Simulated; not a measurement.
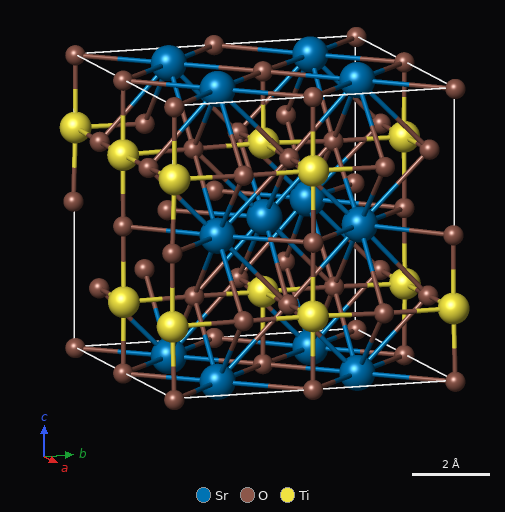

Starting structure of a defect cell of composition Sr$_{8}$O$_{24}$Ti$_{8}$. A ball-and-stick model of the cell of the calculation (origin shifted), seen slightly off an axis.

Level of theory: DFT, PBEsol, PAW, plane waves.

Input
```yaml
crystal:
  lattice:
    - [7.782821, 0.000000, 0.000000]
    - [0.000000, 7.782821, 0.000000]
    - [0.000000, 0.000000, 7.782821]
  atoms:
    - { symbol: Sr, position: [0.002472, 0.999324, 0.000548] }
    - { symbol: Sr, position: [0.004176, 0.502494, 0.999370] }
    - { symbol: Sr, position: [0.997908, 0.494714, 0.506311] }
    - { symbol: Sr, position: [0.499717, 0.998312, 0.000814] }
    - { symbol: Sr, position: [0.501927, 0.997299, 0.499792] }
    - { symbol: Sr, position: [0.498302, 0.495772, 0.999935] }
    - { symbol: Sr, position: [0.499391, 0.503940, 0.506205] }
    - { symbol: Sr, position: [0.252859, 0.251409, 0.503495] }
    - { symbol: O, position: [0.002846, 0.994750, 0.498883] }
    - { symbol: O, position: [0.247588, 0.248262, 0.000689] }
    - { symbol: O, position: [0.248969, 0.750615, 0.000201] }
    - { symbol: O, position: [0.249019, 0.750694, 0.502706] }
    - { symbol: O, position: [0.751495, 0.249137, 0.002043] }
    - { symbol: O, position: [0.750807, 0.250176, 0.504696] }
    - { symbol: O, position: [0.754261, 0.754496, 0.998825] }
    - { symbol: O, position: [0.752073, 0.748268, 0.499060] }
    - { symbol: O, position: [0.996904, 0.248621, 0.250715] }
    - { symbol: O, position: [0.999058, 0.246167, 0.747945] }
    - { symbol: O, position: [0.003737, 0.751187, 0.247371] }
    - { symbol: O, position: [0.003560, 0.753139, 0.747238] }
    - { symbol: O, position: [0.502466, 0.248227, 0.249881] }
    - { symbol: O, position: [0.500137, 0.252880, 0.748607] }
    - { symbol: O, position: [0.503129, 0.746025, 0.249032] }
    - { symbol: O, position: [0.503816, 0.750573, 0.747240] }
    - { symbol: O, position: [0.252706, 0.001432, 0.248472] }
    - { symbol: O, position: [0.249574, 0.999911, 0.751599] }
    - { symbol: O, position: [0.252194, 0.499537, 0.250190] }
    - { symbol: O, position: [0.251054, 0.497107, 0.747225] }
    - { symbol: O, position: [0.749961, 0.001970, 0.251965] }
    - { symbol: O, position: [0.748210, 0.003054, 0.748172] }
    - { symbol: O, position: [0.751953, 0.501157, 0.247652] }
    - { symbol: O, position: [0.754342, 0.503791, 0.747816] }
    - { symbol: Ti, position: [0.249555, 0.247415, 0.248525] }
    - { symbol: Ti, position: [0.252111, 0.248556, 0.756429] }
    - { symbol: Ti, position: [0.250995, 0.752050, 0.244160] }
    - { symbol: Ti, position: [0.252371, 0.749052, 0.746966] }
    - { symbol: Ti, position: [0.747419, 0.250087, 0.252465] }
    - { symbol: Ti, position: [0.747495, 0.251066, 0.749409] }
    - { symbol: Ti, position: [0.747643, 0.750559, 0.248162] }
    - { symbol: Ti, position: [0.748607, 0.757119, 0.751012] }
  symmetry: { detect: false }
kpoints:
  mp_grid: { grid: [1, 1, 1], shift: [0.25, 0.25, 0.25] }
hamiltonian:
  xc: pbesol
scf:
  occupations: { method: fermi_dirac, width: 0.01 }
relax:
  f_tol: 0.03
  max_steps: 80
  escape_saddle: false
  adjacent_minimum: "off"
output:
  forces: true
  eigenvalues: true
  populations: true
```

Launched with:
```bash
dft run in.yaml --threads 8 --pin off --max-ram 118750MiB --runs-dir r --events-out ev --progress --plain --backend cuda --devices 0,
```

What does the optimiser find from here?

Sr8 moves most: 2.54 Å along [−1 −1 0]. By element the largest moves are Sr 2.54 Å, O 2.01 Å, Ti 0.33 Å. The lattice vectors keep their values. Some distances before and after: Sr8–Ti39 5.883 → 3.284 Å, Sr7–Sr8 2.747 → 5.316 Å, Sr8–Ti40 5.823 → 3.313 Å, Sr8–O19 4.784 → 2.726 Å. New near contacts form: O9–Ti39 (3.37 → 1.97 Å), O9–Ti40 (3.34 → 1.97 Å), Sr5–O9 (3.90 → 2.24 Å), Sr8–O12 (3.90 → 2.77 Å). Near contacts open: Sr5–O16 (2.75 → 3.65 Å), Sr8–O21 (2.77 → 4.50 Å), Sr8–O22 (2.71 → 4.47 Å), Sr8–O27 (2.76 → 4.60 Å). Bond angles that change, for instance: O9–Sr8–O25 59.3° → 131.0°, O9–Sr8–O26 59.5° → 128.2°, Ti39–O16–Ti40 176.9° → 115.5°. The energy falls by 20.133 eV per cell of the calculation in 22 accepted moves (25 points after the start). Largest force component: 14 eV/Å at the start, 0.017 eV/Å at the end. The line search rejected the trial steps at points 14, 22, 23 of the run, counted from 0.

The structure at the end:

```xyz
40
Lattice="7.7828 0.0000 0.0000 0.0000 7.7828 0.0000 0.0000 0.0000 7.7828" Properties=species:S:1:pos:R:3 pbc="T T T"
Sr    7.6914    7.7191    7.7717
Sr    7.6927    4.1332    7.7748
Sr    0.1588    3.9120    3.8776
Sr    4.1910    7.7235    0.0069
Sr    3.9003    0.1287    3.8971
Sr    4.1970    4.1555    0.0115
Sr    3.9007    3.9531    3.9167
Sr    0.1608    0.1758    3.8670
O     5.9393    6.9884    3.8977
O     2.2824    2.0584    7.7812
O     2.0195    5.9258    7.7788
O     2.0579    5.9399    3.8888
O     5.7495    2.0451    0.0033
O     6.0332    2.0417    3.8954
O     5.9621    5.9331    7.7825
O     5.9345    4.8818    3.8847
O     0.2099    2.0546    2.0227
O     0.1706    2.0337    5.7924
O     0.1131    5.9411    2.0351
O     0.0963    5.9268    5.7436
O     3.9135    2.0539    2.2378
O     3.8775    2.0285    5.5335
O     3.9989    5.9417    2.0043
O     3.9784    5.9291    5.7762
O     2.0609    0.1520    2.0525
O     2.0212    0.1335    5.7329
O     2.0625    3.9524    2.0593
O     2.0219    3.9319    5.7090
O     5.9668    0.1599    1.7590
O     5.9264    0.1560    6.0419
O     5.9668    3.9286    1.7471
O     5.9227    3.9282    6.0235
Ti    2.0746    2.0345    1.7704
Ti    2.0681    2.0540    6.0089
Ti    2.0410    5.9142    1.9826
Ti    2.0430    5.9537    5.8143
Ti    5.9028    2.0488    1.9661
Ti    5.9327    2.0359    5.8213
Ti    5.9394    5.9419    2.2240
Ti    5.9490    5.9259    5.5589
```

The end point in the same view:

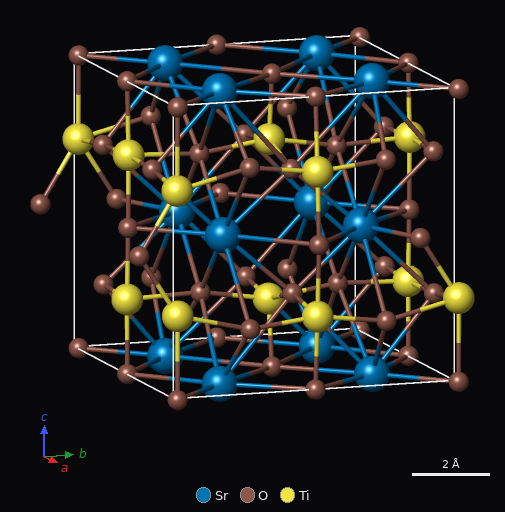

Limits of the set-up: the periodic images lie only 7.8 Å apart, so the values are limited by the cell's size.

Time and hardware: the PBEsol relaxation behind this (40 atoms in its input) took 18 s on one NVIDIA GB300 GPU, with 8 threads of Arm Neoverse V2. The host was shared, and the program was a development build.
